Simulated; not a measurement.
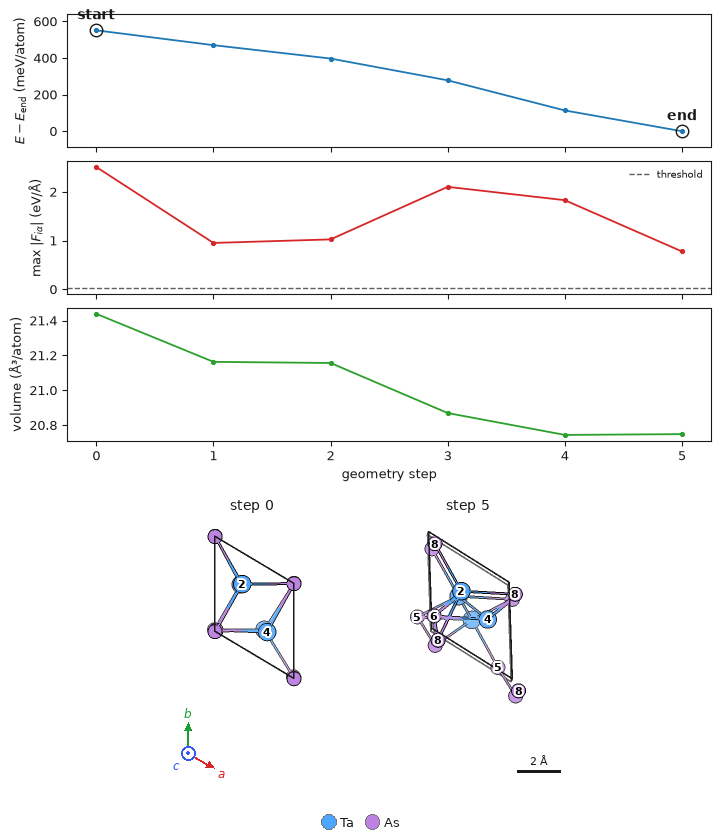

First and last geometry of a relaxation of solid TaAs (a generated structure, set up in P1) (coarse preliminary run), with the history of the run. The picture is a ball-and-stick view of the cell of the calculation, seen along the c axis.

The calculation used DFT PBE, scalar-relativistic, plane waves, PAW. Set-up: plane-wave cutoff 420 eV; k-point mesh 6 × 6 × 2; occupations gaussian; smearing width 0.2 eV; no spin polarisation; cell and atoms relaxed; force threshold 0.025 eV/Å; at most 60 steps.

Q: Read the history and describe the run.

A: The run was cut off at its time limit before the relaxation converged, so the last structure is only a point on the way. The largest move relative to the cell is that of an As atom, 0.85 Å along [−3 1 0]. Largest moves by element: As 0.85 Å, Ta 0.66 Å. Cell: a 4.292 → 4.435 Å (+3.4 %), b 4.436 → 4.512 Å (+1.7 %), c 10.491 → 10.019 Å (−4.5 %), α 89.2° → 87.7°, β 90.8° → 91.0°, γ 120.8° → 124.1°. Volume −3.2 %. Among the contacts that change: As–Ta 3.688 → 2.789 Å, Ta–Ta 3.536 → 2.734 Å, Ta–Ta 3.710 → 2.961 Å, As–Ta 3.596 → 2.860 Å. New near contacts form, among them: As–Ta (3.60 → 2.86 Å), As–Ta (3.69 → 2.79 Å), Ta–Ta (3.54 → 2.73 Å), Ta–Ta (3.54 → 2.84 Å). Bond angles that change, for instance: As–As–As 176.4° → 115.7°, As–As–As 177.3° → 120.7°, As–As–As 176.6° → 126.0°. The space group stays P1 (No. 1). Over 5 geometry steps the energy falls by 551 meV per atom. Largest force component: 2.5 eV/Å at the start, 0.78 eV/Å at the end. Pressure: 0.97 GPa at the start and 1.22 GPa at the end.

Timing: the PBE cell relaxation behind this (8 atoms in its input) was stopped at its time limit after 5.7 min of wall time on one thread of AMD EPYC 7B13 (Zen 3), with a peak memory of 0.67 GiB. Command: `dft run input.yaml --threads 1 --pin off --max-ram 2560MiB --backend cpu --events-out ev --progress --plain --runs-dir out`. The host was shared, and the program was a development build.
